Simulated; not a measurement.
## Geometry relaxation, with input and output: HfSiO4

The run: geometry relaxation of HfSiO4 (F-43m, 6 atoms in the cell). Method and program: DFT PBE, scalar-relativistic, plane waves, PAW, no spin polarisation.

The structure was made by a generator, so it may or may not be a known phase. Figures and captions count atoms from 1; the log counts them from 0 in places.

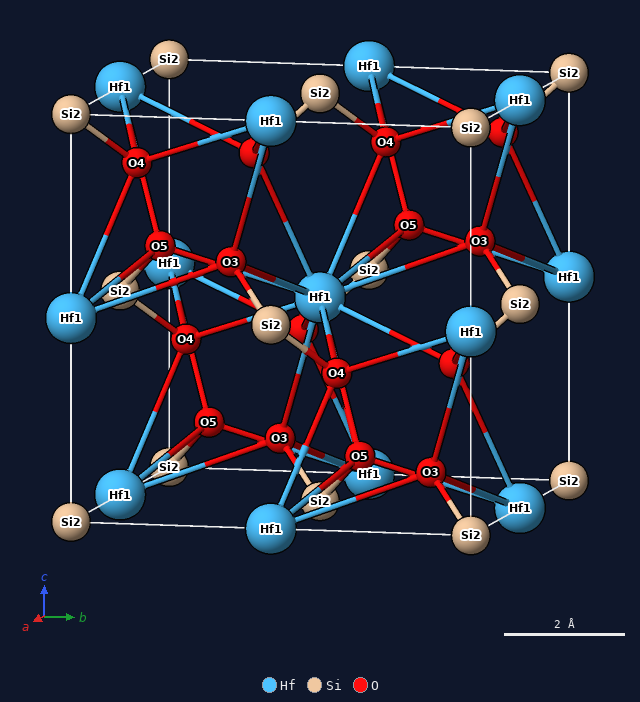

The starting structure (ball-and-stick view of the cell 4 times as large as that of the calculation, set on its symmetry axes, seen slightly off an axis; atoms are numbered from 1 in the order of the input).

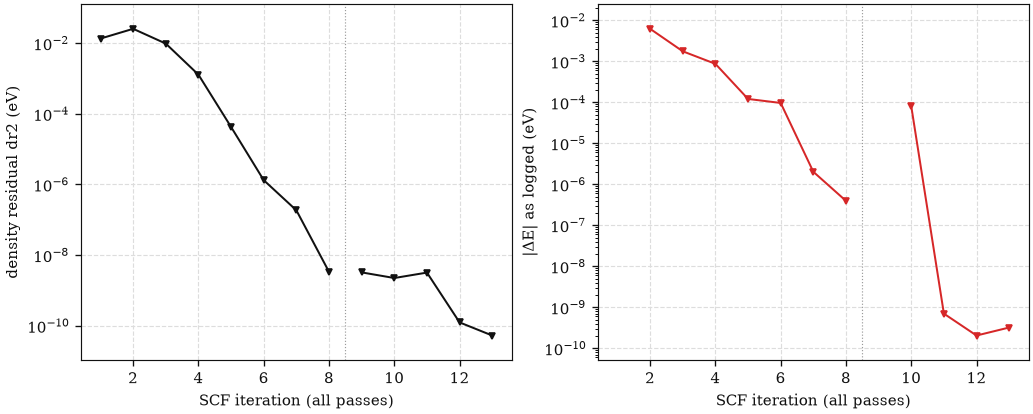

Convergence of the self-consistent field: density residual dr2 and size of the energy change against the SCF iteration. The dotted lines part the SCF passes of the relaxation: geometry steps, rejected trials and re-solves on a re-selected basis. The passes take 8 and 5 iterations.

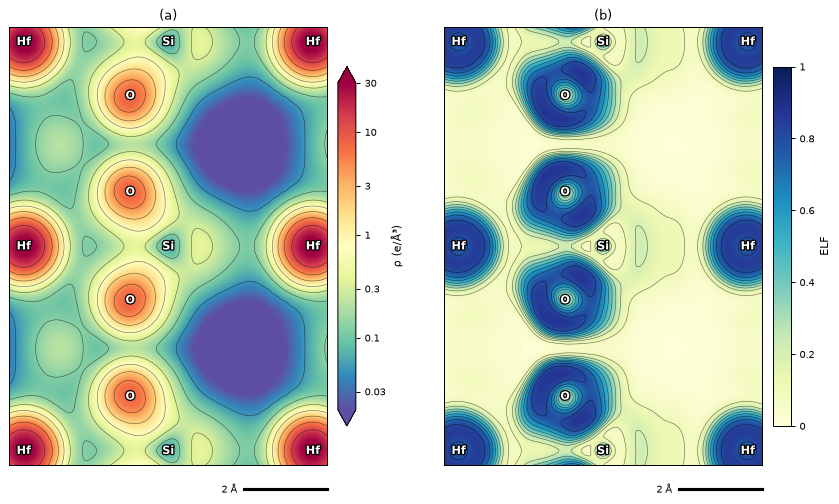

(a) valence electron density; (b) ELF on the (101) plane of the conventional cell. Hf–O (2.85 Å): ρ is about 0.14 e/Å³ halfway; the ELF is about 0.15 at the midpoint (a largely ionic contact). Away from the nuclei the density in this plane falls to 0.005 e/Å³ at its lowest. The strong features right at Hf lie inside the PAW spheres (semicore, d or f shells) and say nothing about bonding. Core electrons are frozen (PAW), so the fields are smoothed inside the atomic spheres.

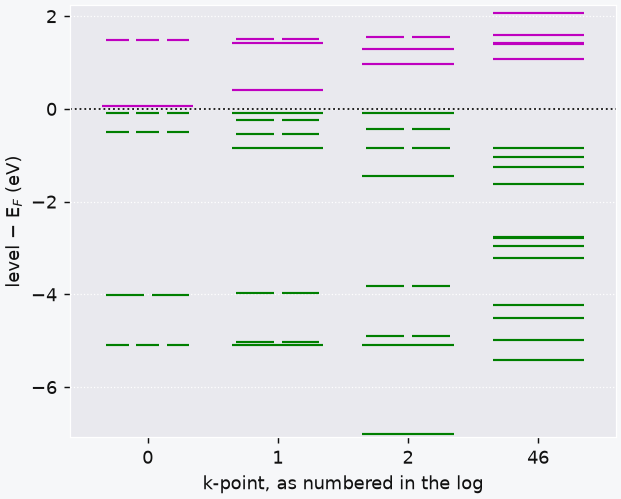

Kohn–Sham levels near the Fermi level (dotted) at the few k-points that the log prints; levels within 0.02 eV of each other stand side by side. Among these points the highest filled and lowest empty levels are 0.15 eV apart, which is the gap on the mesh.

These pictures come from the run below.

### The input
```yaml
crystal:
  lattice:
    - [0.0, 3.4559562335, 3.4559562335]
    - [3.4559562335, 0.0, 3.4559562335]
    - [3.4559562335, 3.4559562335, 0.0]
  atoms:
    - { symbol: Hf, position: [0.5, 0.5, 0.5] }
    - { symbol: Si, position: [0.0, 0.0, 0.0] }
    - { symbol: O, position: [0.3968521159, 0.8677159614, 0.8677159614] }
    - { symbol: O, position: [0.8677159614, 0.8677159614, 0.8677159614] }
    - { symbol: O, position: [0.8677159614, 0.8677159614, 0.3968521159] }
    - { symbol: O, position: [0.8677159614, 0.3968521159, 0.8677159614] }
basis:
  ecutwfc: 420
kpoints:
  mp_grid: { grid: [10, 10, 10] }
hamiltonian:
  xc: pbe
scf:
  occupations: { method: gaussian, width: 0.01 }
output:
  forces: true
  stress: true
  eigenvalues: true
  write_density: true
  write_potential: true
  elf: true
  volumetric_format: npy
relax:
  adjacent_minimum: "off"
  f_tol: 0.01
  max_steps: 80
  cell: { stress_tol: 0.05 }
```

Launched with:
```bash
dft run input.yaml --threads 1 --pin off --max-ram 2560MiB --backend cpu --events-out ev --progress --plain --runs-dir out
```

### The program's output
```
Engine: dft, x86_64-unknown-linux-gnu
Pseudopotentials: kind: paw
Pseudopotential: Hf, paw, valence charge 26, recommended cutoff 420 eV (normal), Hf.paw
Pseudopotential: Si, paw, valence charge 4, recommended cutoff 420 eV (normal), Si.paw
Pseudopotential: O, paw, valence charge 6, recommended cutoff 420 eV (normal), O.paw
Functional definition: PBE
  parameter kappa = 0.804
  parameter beta = 0.06672455060314922
  exchange = pbe_x(kappa = kappa, mu = beta*pi^2/3)
  correlation = pbe_c(beta = beta)
Crystal: 6 atoms, lattice volume = 82.553 Å³
Basis set: ecut = 420 eV, 1639 PW (Γ), exchange–correlation on 72×72×72 points (8 copies of the dense FFT grid, shifted against one another)
Bands: 33, of which v1, the nominal top of the filled ones, is band 27 counted from 1 (26 counted from 0)
Symmetry: 24 space group operations
Space group: F-43m (ITA 216), of the structure as read, at distance tolerance 4.4e-5 Å
k-points: 47 of 1000 (time reversal used)
Non-local potential: Hf, projectors of the file, l = 0: 3, l = 1: 2, l = 2: 2, l = 3: 3
Non-local potential: Si, projectors of the file, l = 0: 2, l = 1: 2, l = 2: 2
Non-local potential: O, projectors of the file, l = 0: 2, l = 1: 2, l = 2: 1
PAW form: soft (Blöchl's): semilocal exchange-correlation on the pseudo side does not see the compensation charge
PAW one-centre angular grid: Hf, 590 points (default); XC on 64 Gauss nodes
PAW one-centre angular grid: Si, 110 points (default); XC on 64 Gauss nodes
PAW one-centre angular grid: O, 110 points (default); XC on 64 Gauss nodes
Initial density: superposition of atomic densities (neutral atoms: chi_scale 0, normalization atom), corrected by the library's trained network
Initial wavefunctions: pseudopotential atomic-orbital guess
Functional: x = pbe(κ = 0.804, μ = 0.2195149727645171), c = pbe(β = 0.06672455060314922)
SCF iter   1: F=—  HF=-18624.161164 eV  |F-HF|=—  |Δ(HF+E_count)|=         —  Δρ=5.04e-3  dr2=1.35e-2  ethr=1.77e-3  ⟨swp⟩=6.1  Hψ=6584  notcnv=0
preconditioner: auto → none  [insulator: Δε(μ)=0.161 eV  Ē_g=11.051 eV  σ=0.010 eV  W_gap=1.00  n_scr=14 (ndim 8)  ℏωp=27.7 eV  f_vac=0.116  D(μ)=0.00/eV (n_scr^D=0)  ε∞_Penn≈7.3]
SCF iter   2: F=—  HF=-18624.167393 eV  |F-HF|=—  |Δ(HF+E_count)|=   6.23e-3  Δρ=4.64e-3  dr2=2.55e-2  ethr=2.50e-5  ⟨swp⟩=2.4  Hψ=3164  notcnv=0  defer=63
SCF iter   3: F=—  HF=-18624.165637 eV  |F-HF|=—  |Δ(HF+E_count)|=   1.76e-3  Δρ=2.98e-3  dr2=9.72e-3  ethr=2.50e-5  ⟨swp⟩=2.0  Hψ=2316  notcnv=0  defer=63
SCF iter   4: F=—  HF=-18624.164767 eV  |F-HF|=—  |Δ(HF+E_count)|=   8.70e-4  Δρ=1.20e-3  dr2=1.28e-3  ethr=1.80e-5  ⟨swp⟩=2.0  Hψ=1830  notcnv=0  defer=63
SCF iter   5: F=—  HF=-18624.164646 eV  |F-HF|=—  |Δ(HF+E_count)|=   1.21e-4  Δρ=2.46e-4  dr2=4.23e-5  ethr=2.36e-6  ⟨swp⟩=2.0  Hψ=2216  notcnv=0  defer=63
SCF iter   6: F=—  HF=-18624.164742 eV  |F-HF|=—  |Δ(HF+E_count)|=   9.66e-5  Δρ=4.68e-5  dr2=1.32e-6  ethr=7.83e-8  ⟨swp⟩=2.0  Hψ=2747  notcnv=0  defer=63
SCF iter   7: F=—  HF=-18624.164744 eV  |F-HF|=—  |Δ(HF+E_count)|=   2.02e-6  Δρ=1.95e-5  dr2=1.85e-7  ethr=2.45e-9  ⟨swp⟩=2.0  Hψ=2689  notcnv=0  defer=63
SCF iter   8: F=-18624.164745 eV  HF=-18624.164745 eV  |F-HF|=1.48e-9  |Δ(HF+E_count)|=   3.94e-7  Δρ=2.15e-6  dr2=3.35e-9  ethr=1.85e-10  ⟨swp⟩=12.6  Hψ=11066  notcnv=0
SCF 1 converged in 8 iterations: F = -18624.164745 eV  dr2 = 3.35e-9
  greatest PAW one-centre occupation: 0.999 electrons in one spin orbital (limit 2), on the Hf atom at site 0 (counted from 0), in its partial waves of l = 3
relax step   1: F+E_penalty+E_count = -18624.16474463 eV  Δ(F+E_penalty+E_count) = +0.000e0 eV  max|allowed force component| = 4.623e-3 eV/Å  Δτ_max = 0.0000 Å  P = +0.028 GPa  Ω = 82.553 Å³  (8 SCF iters, dr2 threshold 1.00e-7 eV, accepted)
Initial density: handed on by an earlier stage of this run
Initial wavefunctions: pseudopotential atomic-orbital guess (no wavefunctions were taken with the density)
iter 1 solved again at ethr=6.66e-7 eV; its pass at ethr=3.10e-3 eV (dr2=3.60e-4 eV) is discarded
SCF iter   1: F=—  HF=-18624.164664 eV  |F-HF|=—  |Δ(HF+E_count)|=         —  Δρ=2.94e-6  dr2=3.23e-9  ethr=6.66e-7  ⟨swp⟩=3.0  Hψ=10498  notcnv=0
eigensolver tolerance schedule: the retry pair's looser diagonalisation over-reported the residual by 111380.93 of it (diagonalisation noise at an unbounded share of the residual, at the tolerance the schedule requests for it); recorded, not acted on — ethr = c·dr2/N_el stays at c = 1.0e-1
preconditioner: auto → none  [insulator: Δε(μ)=0.141 eV  Ē_g=11.047 eV  σ=0.010 eV  W_gap=1.00  n_scr=14 (ndim 8)  ℏωp=27.7 eV  f_vac=0.118  D(μ)=0.00/eV (n_scr^D=0)  ε∞_Penn≈7.3]
SCF iter   2: F=—  HF=-18624.164745 eV  |F-HF|=—  |Δ(HF+E_count)|=   8.06e-5  Δρ=1.84e-6  dr2=2.24e-9  ethr=5.98e-12  ⟨swp⟩=3.5  Hψ=4128  notcnv=0
SCF iter   3: F=—  HF=-18624.164745 eV  |F-HF|=—  |Δ(HF+E_count)|=  6.98e-10  Δρ=1.72e-6  dr2=3.19e-9  ethr=4.15e-12  ⟨swp⟩=2.0  Hψ=2632  notcnv=0
SCF iter   4: F=—  HF=-18624.164745 eV  |F-HF|=—  |Δ(HF+E_count)|=  2.04e-10  Δρ=5.39e-7  dr2=1.24e-10  ethr=4.15e-12  ⟨swp⟩=1.7  Hψ=1608  notcnv=0
SCF iter   5: F=-18624.164745 eV  HF=-18624.164745 eV  |F-HF|=5.09e-11  |Δ(HF+E_count)|=  3.20e-10  Δρ=2.29e-7  dr2=5.27e-11  ethr=1.00e-12  ⟨swp⟩=6.0  Hψ=7009  notcnv=0
SCF 2 converged in 5 iterations: F = -18624.164745 eV  dr2 = 5.27e-11
relax step   2: F+E_penalty+E_count = -18624.16474464 eV  Δ(F+E_penalty+E_count) = -4.206e-9 eV  max|allowed force component| = 4.605e-3 eV/Å  Δτ_max = 0.0000 Å  P = +0.028 GPa  Ω = 82.553 Å³  stress off target by 2.81e-2 GPa  SCF on the basis re-selected at this cell (its energy is not comparable with the rows above)  (5 SCF iters)
basis re-selected at this cell: Δ(F+E_penalty+E_count) = -4.206e-9 eV, ΔP = +0.000 GPa vs the last step (what re-selecting the basis moved, of the pressure what is left beyond the Pulay correction that the steps carried, after the strain that the cell walked since its last selection, with what the two solves' SCF thresholds leave and, on support functions, any second-order correction that the steps lacked; it is no measure of the basis error at this ecutwfc). This SCF's stress stands 2.81e-2 GPa from its target on what of the cell is left free (relax.cell.stress_tol is 5.00e-2 GPa) and its largest allowed force component is 4.60e-3 eV/Å (relax.f_tol is 1.00e-2 eV/Å): within both
SCF converged after 5 iterations
Free energy (F): -18624.164745 eV
Harris-Foulkes:  -18624.164745 eV  (|F-HF|=5.09e-11)
Internal energy: -18624.164745 eV  (E = F + TS)
E sigma→0 (E₀):  -18624.164745 eV
Fermi energy:    8.463889 eV
--- Per-component energies (eV) ---
  E_band       = -299.257884
  E_kinetic    = 1156.983779
  E_local      = -8044.100029  (includes V_loc(G=0)·N_el)
  E_nonlocal   = -1027.226995
  E_hartree    = 3503.165447
  E_xc         = -646.235048
  E_vxc        = -684.008112  (∫ρ·V_xc dr)
  E_paw        = -8066.095942  (= ΣΔE_a)
  E_vpaw       = 1292.753208  (= ΣTr[D̂ρ^β])
  E_aug_tail   = 0.009702  (compensation charges beyond the density's cutoff)
  E_ewald      = -5500.665658
  E_smearing   = -0.000000  (= −TS)
  E_closure    = 0.000000  (closes the sum)
  Σ components = -18624.164745   (vs F -18624.164745, Δ=0.00e0)
--- Forces (eV/Å), atoms counted from 1 ---
  atom   1  Hf     0.00000000    -0.00000000     0.00000000
  atom   2  Si    -0.00000000     0.00000000     0.00000000
  atom   3  O      0.00460465    -0.00460465    -0.00460465
  atom   4  O      0.00460465     0.00460465     0.00460465
  atom   5  O     -0.00460465    -0.00460465     0.00460465
  atom   6  O     -0.00460465     0.00460465    -0.00460465
  max |Σ_I F_I| component: 1.04e-16 eV/Å
--- Stress (GPa, compression-positive) ---
        0.028059      -0.000000      -0.000000
       -0.000000       0.028059       0.000000
       -0.000000       0.000000       0.028059
  P = ⅓ Tr σ = 0.0281 GPa (0.281 kbar)
--- Band table (eV; the first three rows and the last of 47) ---
  k-point 0: bands = ["-56.7021", "-25.0739", "-25.0739", "-25.0739", "-11.1496", "-8.6338", "-8.6338", "-8.6338", "-6.7159", "-6.7117", "-6.7117", "-6.7117", "-6.7037", "-6.7037", "-6.7037", "1.1035", "3.3774", "3.3774", "3.3774", "4.4547", "4.4547", "7.9594", "7.9594", "7.9594", "8.3734", "8.3734", "8.3734", "8.5337", "9.9395", "9.9395", "9.9395", "10.8355", "10.8355"]
  k-point 1: bands = ["-56.7021", "-25.0744", "-25.0739", "-25.0739", "-11.1143", "-8.6925", "-8.6364", "-8.6364", "-6.7158", "-6.7117", "-6.7117", "-6.7117", "-6.7040", "-6.7040", "-6.7040", "1.2019", "3.3673", "3.4294", "3.4294", "4.5025", "4.5025", "7.6310", "7.9189", "7.9189", "8.2231", "8.2231", "8.3755", "8.8630", "9.8758", "9.9639", "9.9639", "10.8167", "10.8167"]
  k-point 2: bands = ["-56.7021", "-25.0757", "-25.0741", "-25.0741", "-11.0142", "-8.8526", "-8.6432", "-8.6432", "-6.7157", "-6.7118", "-6.7118", "-6.7117", "-6.7051", "-6.7051", "-6.7047", "1.4621", "3.3728", "3.5717", "3.5717", "4.6450", "4.6450", "7.0264", "7.6267", "7.6267", "8.0225", "8.0225", "8.3803", "9.4340", "9.7467", "10.0151", "10.0151", "10.7527", "10.7527"]
  k-point 46: bands = ["-56.7021", "-25.0779", "-25.0766", "-25.0759", "-10.4140", "-9.6342", "-8.6916", "-8.6742", "-6.7157", "-6.7126", "-6.7111", "-6.7099", "-6.7093", "-6.7084", "-6.7072", "3.0468", "3.4887", "3.9598", "4.2373", "5.2392", "5.5163", "5.6711", "5.6912", "6.8344", "7.2159", "7.4304", "7.6108", "9.5501", "9.8666", "9.8885", "10.0513", "10.5283", "12.2984"]
--- Relaxed structure (1 steps of the walk, 1 accepted, 1 SCFs on fresh bases) ---
  F+E_penalty+E_count = -18624.16474464 eV   max|allowed force component| = 4.605e-3 eV/Å   (the final SCF, on the basis selected at the relaxed cell)
  cell:  # Å, volume = 82.5533 Å³
    - [0.0, 3.4559562335, 3.4559562335]
    - [3.4559562335, 0.0, 3.4559562335]
    - [3.4559562335, 3.4559562335, 0.0]
  atoms:
    - { symbol: Hf, position: [0.5, 0.5, 0.5] }
    - { symbol: Si, position: [0.0, 0.0, 0.0] }
    - { symbol: O, position: [0.39685211587500013, 0.867715961375, 0.867715961375] }
    - { symbol: O, position: [0.867715961375, 0.867715961375, 0.867715961375] }
    - { symbol: O, position: [0.867715961375, 0.867715961375, 0.39685211587500013] }
    - { symbol: O, position: [0.867715961375, 0.39685211587500013, 0.867715961375] }
```

### Trajectory as extended XYZ (Å, eV, eV/Å), 2 frames, from step=1 to step=2
```
6
Lattice="0.0000 3.4560 3.4560 3.4560 0.0000 3.4560 3.4560 3.4560 0.0000" Properties=species:S:1:pos:R:3:forces:R:3 step=1 energy=-18624.16474 pressure_GPa=0.03
Hf    3.4560    3.4560    3.4560    0.0000   0.0000   0.0000
Si    0.0000    0.0000    0.0000    0.0000   0.0000   0.0000
O     5.9976    4.3703    4.3703    0.0046  -0.0046  -0.0046
O     5.9976    5.9976    5.9976    0.0046   0.0046   0.0046
O     4.3703    4.3703    5.9976   -0.0046  -0.0046   0.0046
O     4.3703    5.9976    4.3703   -0.0046   0.0046  -0.0046
6
Lattice="0.0000 3.4560 3.4560 3.4560 0.0000 3.4560 3.4560 3.4560 0.0000" Properties=species:S:1:pos:R:3:forces:R:3 step=2 energy=-18624.16474 pressure_GPa=0.03
Hf    3.4560    3.4560    3.4560    0.0000   0.0000   0.0000
Si    0.0000    0.0000    0.0000    0.0000   0.0000   0.0000
O     5.9976    4.3703    4.3703    0.0046  -0.0046  -0.0046
O     5.9976    5.9976    5.9976    0.0046   0.0046   0.0046
O     4.3703    4.3703    5.9976   -0.0046  -0.0046   0.0046
O     4.3703    5.9976    4.3703   -0.0046   0.0046  -0.0046
```

### Summary

| quantity | value |
| --- | --- |
| outcome | converged |
| space group (tolerance 0.01 Å) | F-43m (216) |
| electrons treated | 54 |
| free energy | −18624.1647 eV |
| Fermi energy | 8.464 eV |
| gap on the k-point mesh | 0.14 eV |
| pressure | 0.03 GPa |
| final volume | 82.55 Å³ |
| largest force (length of the vector) at the end | 0.008 eV/Å |
| final cell | a = 4.887 Å, b = 4.887 Å, c = 4.887 Å, α = 60.00°, β = 60.00°, γ = 60.00° |
| hardware | 1 thread of AMD EPYC (Zen 3), 64 GiB of memory available, shared host |
| wall time | 37 s |
| peak memory | 0.47 GiB |

### Notes

Spin–orbit coupling is left out, which matters for Hf.
